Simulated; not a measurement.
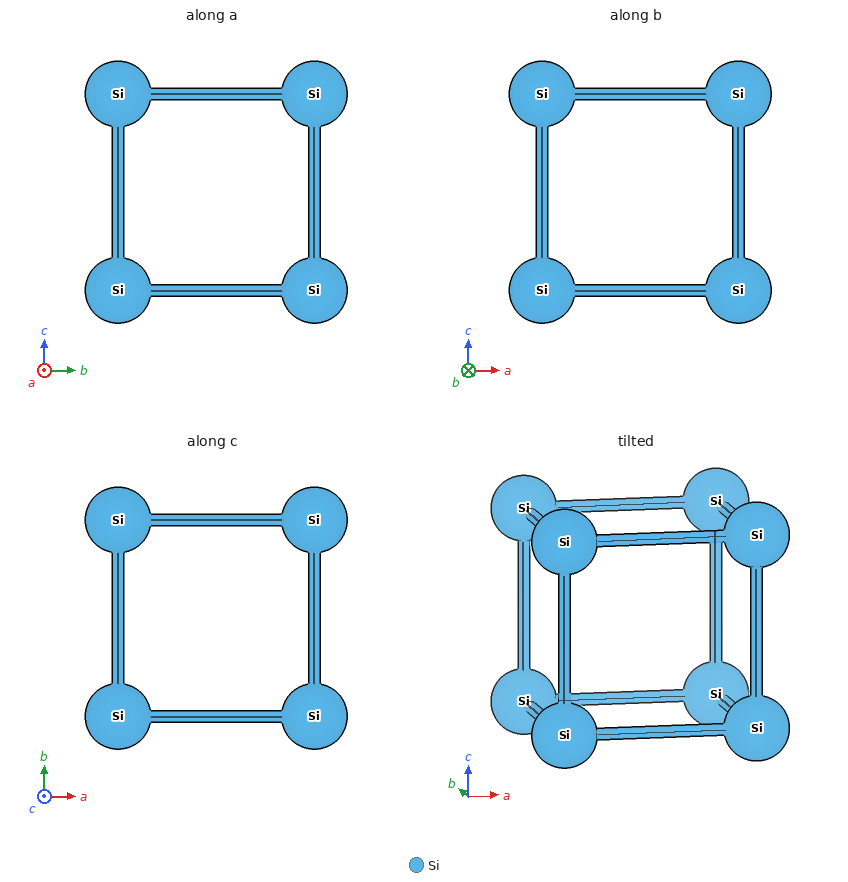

View along the a axis, along the b axis, along the c axis and slightly off an axis, drawn as a ball-and-stick model. The wireframe shows the conventional unit cell.

Lattice parameters: a = 2.532 Å, b = 2.532 Å, c = 2.532 Å, α = 90.00°, β = 90.00°, γ = 90.00°. Put a along x and b in the xy plane.

Q: From the views, write a POSCAR file.

A:
```
Si
1.0
     2.532    0.000    0.000
     0.000    2.532    0.000
     0.000    0.000    2.532
Si
1
Direct
  0.0000 0.0000 0.0000
```

The structure was taken from a structure type filled with this element by a generator (whether the element takes this form wasn't checked). It is drawn as it came out of a relaxation with DFT PBE, scalar-relativistic, plane waves, PAW.

Run time: the PBE cell relaxation behind this took 12 s of wall time on one thread (processor not recorded). The program was a development build.
